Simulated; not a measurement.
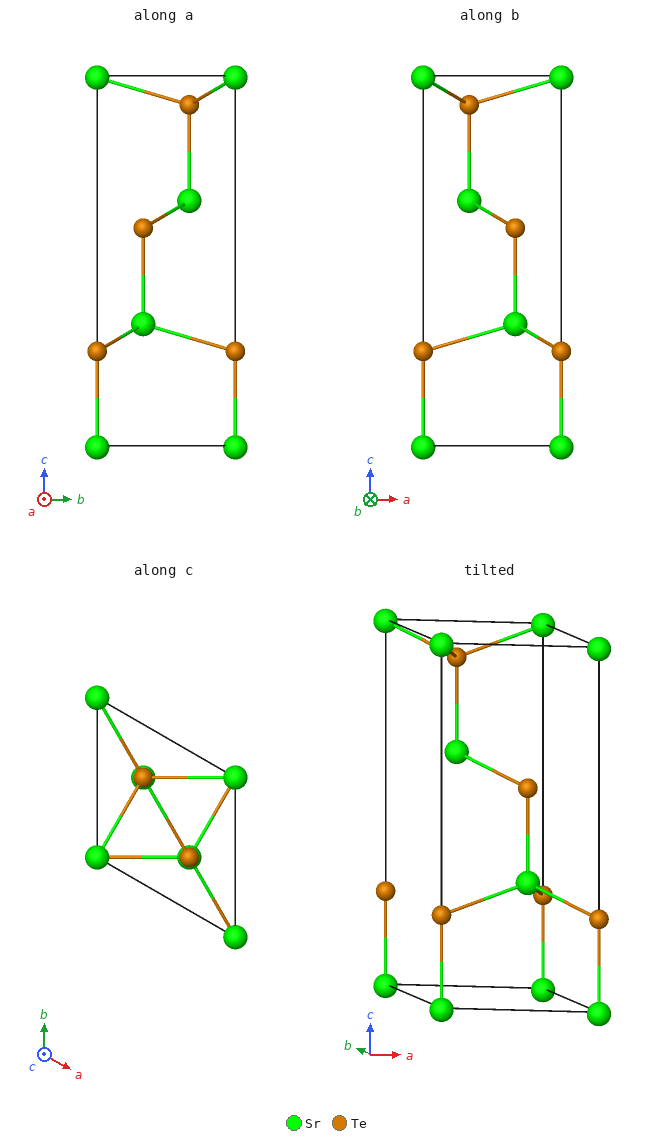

Ball-and-stick representation of a periodic structure, projected along the a axis, along the b axis, along the c axis and slightly off an axis. The lines enclose the conventional unit cell; boundary atoms appear with their images.

Lattice parameters: a = 5.2677 Å, b = 5.2677 Å, c = 12.2026 Å, α = 90.000°, β = 90.000°, γ = 120.000°.

### Set out the cell and atoms as a CIF in P1 with every atom of the cell, with free fractional coordinates to two decimals.

```cif
data_structure
_symmetry_space_group_name_H-M 'P 1'
_symmetry_Int_Tables_number 1
_cell_length_a 5.2677
_cell_length_b 5.2677
_cell_length_c 12.2026
_cell_angle_alpha 90.000
_cell_angle_beta 90.000
_cell_angle_gamma 120.000
_cell_volume 293.24
loop_
_atom_site_label
_atom_site_type_symbol
_atom_site_fract_x
_atom_site_fract_y
_atom_site_fract_z
_atom_site_occupancy
Sr1 Sr 0.3333 0.6667 0.66 1
Te1 Te 0.3333 0.6667 0.92 1
Sr2 Sr 0.00 0.00 0.00 1
Te2 Te 0.00 0.00 0.25 1
Sr3 Sr 0.6667 0.3333 0.33 1
Te3 Te 0.6667 0.3333 0.59 1
```

The model was built from a structure type filled with these elements by a generator (whether the compound takes this form wasn't checked). The cell was then strained or its atoms displaced on purpose. It went into a calculation with the program.

Time and hardware: the PBE single point behind this (2 atoms in its input) took 2.1 s of wall time on 4 threads (processor not recorded). The program was a development build.
